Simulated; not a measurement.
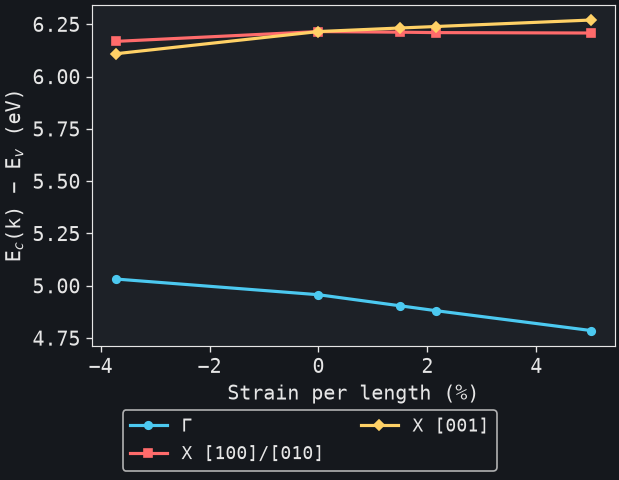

Lowest conduction level at each named k point, counted from the valence-band top at Γ.

System: rocksalt RbCl, space group Fm-3m, 2 atoms in the primitive cell, relaxed with r2SCAN; unstrained, cubic a = 6.612 Å. The cell is strained along z with the other two lengths held; symmetry fixes the atoms. Points keep the names of the unstrained cell; those that the strain makes unlike carry their directions on the cubic axes x, y, z. Level of theory: PBE, built-in PAW set, no spin polarisation, no spin-orbit coupling, 6×6×6 k mesh, 420 eV cutoff.

How does the strain split the X points of the conduction band?

Unstrained, the X points are equivalent. At +5 % the lowest conduction level is 6.21 eV at X [100]/[010] and 6.27 eV at X [001] above the valence top, a splitting of 0.06 eV, or 12 meV for each 1 % of strain on average.

Which of these conduction levels is lowest, and does that change?

The lowest is the one at Γ, over the whole range, so among these points the gap stays direct.

The values:
```
 strain  Γ (eV)  X [100]/[010] (eV)  X [001] (eV)
−3.72 %    5.03                6.17          6.11
    0 %    4.96                6.21          6.21
 +1.5 %    4.90                6.21          6.23
+2.15 %    4.88                6.21          6.24
   +5 %    4.79                6.21          6.27
```

The strain splits the threefold valence top at Γ, and levels count from its highest part. LDA, GGA and most meta-GGA functionals understate gaps.

Time and hardware: 5 timed runs behind this (PBE single point; inputs of 2 atoms) needed 0.65 to 1.3 s of wall time each (median 0.82 s), on 2 to 4 threads of AMD EPYC 7R13 (Zen 3) or Arm Neoverse V1 (where recorded). Launch command of the longest: `dft run input.yaml --threads 2 --pin off --max-ram 2211MiB --backend cpu --events-out ev --progress --plain --runs-dir out`. Some hosts were shared with other jobs. The program was a development build.
